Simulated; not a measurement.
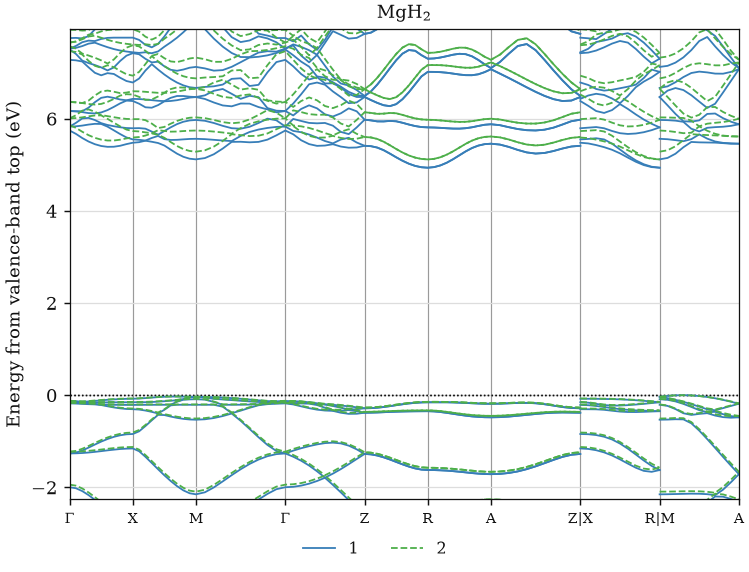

Band structures of MgH$_{2}$, space group P4_122, 12 atoms in the cell, by two methods on the same cell. Each is counted from its own valence-band top.

Question: Which curve is which? The methods: PBE, PBEsol.

Answer: 1 is PBEsol; 2 is PBE. PBEsol gives a gap of 4.94 eV along the path and PBE gives a gap of 5.12 eV along the path.

Settings. PBEsol: DFT PBEsol, scalar-relativistic, plane waves, PAW, no spin polarisation, 4×4×4 k mesh, 420 eV cutoff, Gaussian smearing of 0.02 eV. PBE: DFT PBE, scalar-relativistic, plane waves, PAW, no spin polarisation, 4×4×4 k mesh, 420 eV cutoff.

The structure is an invented one, so it need not be a known or stable phase.

Wall-clock times with 12 atoms in the input: PBE single point, 2.1 min; PBEsol single point, 2.2 min. They ran on one thread of Arm Neoverse V1. This isn't a like-for-like benchmark. The hosts were shared, and the program was a development build.
